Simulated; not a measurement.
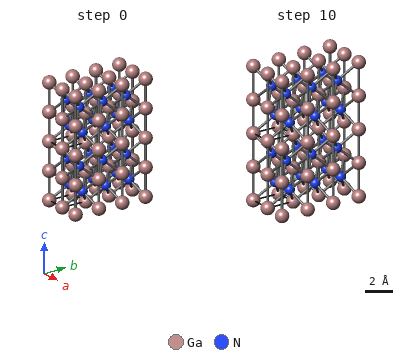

The structure of crystalline GaN (built on the NiAs type) before (left) and after (right) a relaxation, at one scale.

Style: ball-and-stick. Shown: the cell of the calculation, repeated 2 × 3 × 2 with one cell outlined, slightly off an axis.

The calculation used DFT, PBE, plane waves, PAW. (plane-wave cutoff 420 eV; k-point mesh 12 × 12 × 6; occupations fermi dirac; smearing width 0.02 eV; no spin polarisation; cell and atoms relaxed; force threshold 0.005 eV/Å)

### Summarise the run.

The energy falls by 833 meV per atom in 8 accepted moves (10 points after the start). All forces vanish by symmetry, so only the cell relaxes. Pressure: 128.16 GPa at the start and 0.03 GPa at the end. The SCF was repeated twice at an unchanged geometry on a basis and grid sized afresh for the cell, which shifted the energy by 41.8 meV per atom at most. The atoms keep their places relative to the cell (all moves are under 0.005 Å). The volume changes by +36.5 %, with a = b 2.745 → 3.005 Å (+9.5 %), c 4.474 → 5.095 Å (+13.9 %). Some distances before and after: Ga–Ga 2.237 → 2.548 Å, Ga–N 1.940 → 2.152 Å. Among the angles between lasting bonds that change: Ga–N–Ga 70.4° → 72.6°. The space group stays P6_3/mmc (No. 194). The run took roughly 12 core-seconds on a shared host.
